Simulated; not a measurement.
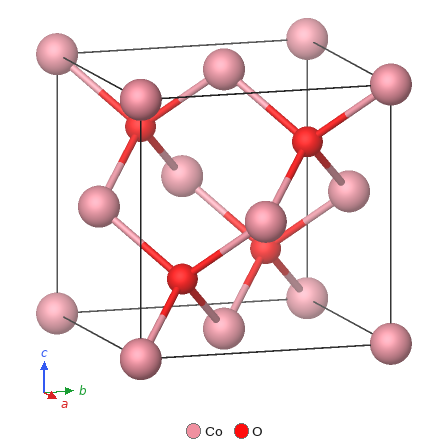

System: CoO, space group F-43m (No. 216) (cell built by us, not taken from a database). The picture shows the conventional cell.

The given structure:
```
Co O
1.0
     0.00000    2.27124    2.27124
     2.27124    0.00000    2.27124
     2.27124    2.27124    0.00000
Co O
1 1
Direct
  0.00000 0.00000 0.00000
  0.25000 0.25000 0.25000
```

How it was computed, with an electronic-structure code: fixed-spin-moment curve at fixed atoms: the total collinear moment of the cell is held, energies count from the lowest point of the curve, pressure is positive in compression; plane-wave DFT of a periodic cell. Level: r2SCAN, collinear spin.

| setting | value |
| --- | --- |
| cell charge | 0 e |
| exact exchange fraction | 0 |
| potentials | PAW default |
| wave cutoff | 500 eV |
| k mesh | 14x14x14 |
| occupation rule | Gaussian |
| occupation width | 0.02 eV |

Describe the result: the energy above the lowest and pressure against held cell moment. The held cell moment takes the values 0.0, 0.5, 1.0, 1.5, 2.0, 2.5, 3.0, 3.5, 4.0 μB.

The energy above the lowest is 694 meV/atom at held cell moment 0.0 μB and 1089 meV/atom at 4.0 μB; the lowest computed point is at held cell moment 3.0 μB (0 meV/atom), in a single well. The pressure rises from −22.5 GPa at held cell moment 0.0 μB to 9.1 GPa at 4.0 μB, and changes sign near 3.0 μB.

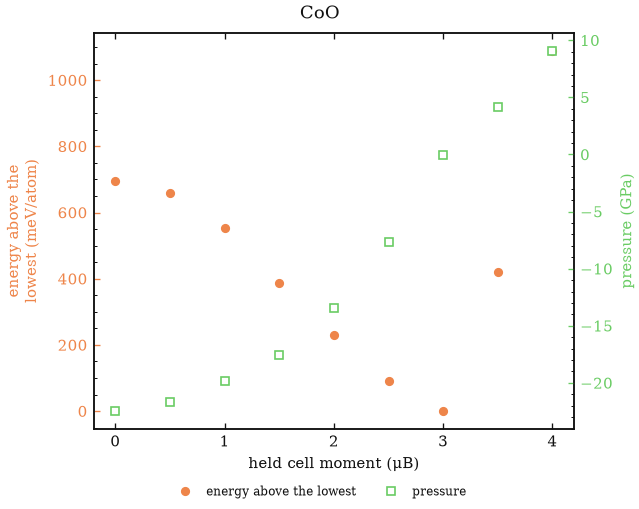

Caveats: one run started without moments; not tested for a lower state.

Time and hardware: 9 timed runs behind this (r2SCAN single point; inputs of 2 atoms) took 12 to 34 s of wall time each (median 31 s), on one thread of Arm Neoverse V1. Launch command: `dft run input.yaml --threads 1 --pin off --max-ram 2560MiB --backend cpu --events-out ev --progress --plain --runs-dir out`. The hosts were shared, and the program was a development build.
